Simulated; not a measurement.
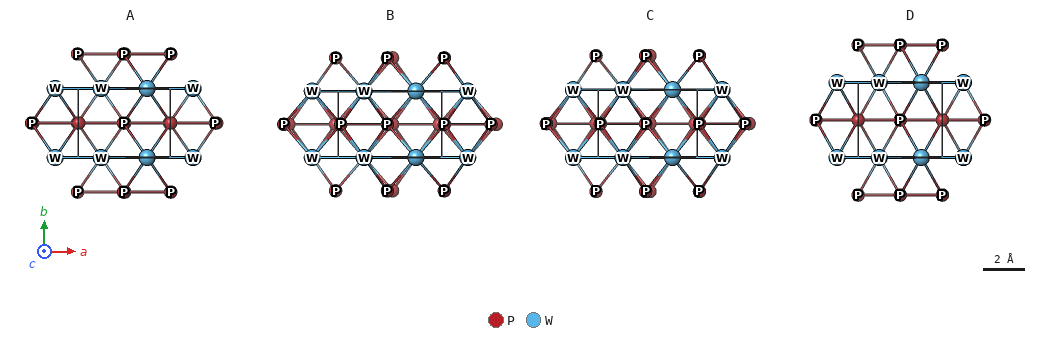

4 geometries from one relaxation of a crystal of P₂W (built on the random type) (coarse preliminary run), in shuffled order. Style: ball-and-stick. Shown: the cell of the calculation, along the c axis.

Case: random cell with space group Pmma (No. 51).

Theory: DFT PBE, scalar-relativistic, plane waves, PAW. (plane-wave cutoff 420 eV; k-point mesh 4 × 6 × 4; occupations gaussian; smearing width 0.1 eV; no spin polarisation; cell and atoms relaxed; force threshold 0.04 eV/Å; at most 70 steps)

> Order the frames from highest to lowest energy.

D, A, C, B. They are steps 0, 2, 4, 11, at +4.329 eV per cell of the calculation, +1.376 eV per cell of the calculation, +0.185 eV per cell of the calculation relative to the last. The largest moves relative to the cell, 0.32 Å, are those of W atoms. Largest moves by element: W 0.32 Å, P 0.29 Å. The volume changes by −13.3 %, with a 4.136 → 5.089 Å (+23.1 %), b 3.682 → 3.261 Å (−11.4 %), c 7.210 → 5.732 Å (−20.5 %). Some distances before and after: P–W 4.105 → 2.987 Å, P–P 2.068 → 2.792 Å, W–W 3.008 → 2.774 Å, P–P 2.068 → 2.297 Å. Near contacts open: P–P (2.07 → 2.79 Å). Bond angles that change, for instance: W–W–W 86.9° → 133.1°, P–W–W 96.0° → 69.8°, P–P–W 114.4° → 125.2°. The space group stays Pmma (No. 51). The energy falls by 4.329 eV per cell of the calculation in 9 accepted moves (11 points after the start). Largest force component: 1.1 eV/Å at the start, 0.023 eV/Å at the end. Pressure: 0.74 GPa at the start and 0.03 GPa at the end. At 2 points the geometry stayed and the basis and grid were re-selected for the new cell (energy shift of 42.6 meV per cell of the calculation at most each time).

Limits of the set-up: the k-point mesh may be coarse for a cell with partly filled bands; without a dispersion correction the spacing of layers or molecules that only dispersion holds together is unreliable.

The PBE cell relaxation behind this (6 atoms in its input) needed 81 s of wall time on one thread of Arm Neoverse V2, with a peak memory of 0.4 GiB. Launch command: `dft run input.yaml --threads 1 --pin off --max-ram 2560MiB --backend cpu --events-out ev --progress --plain --runs-dir out`. The host was shared, so the time is rough. The program was a development build.
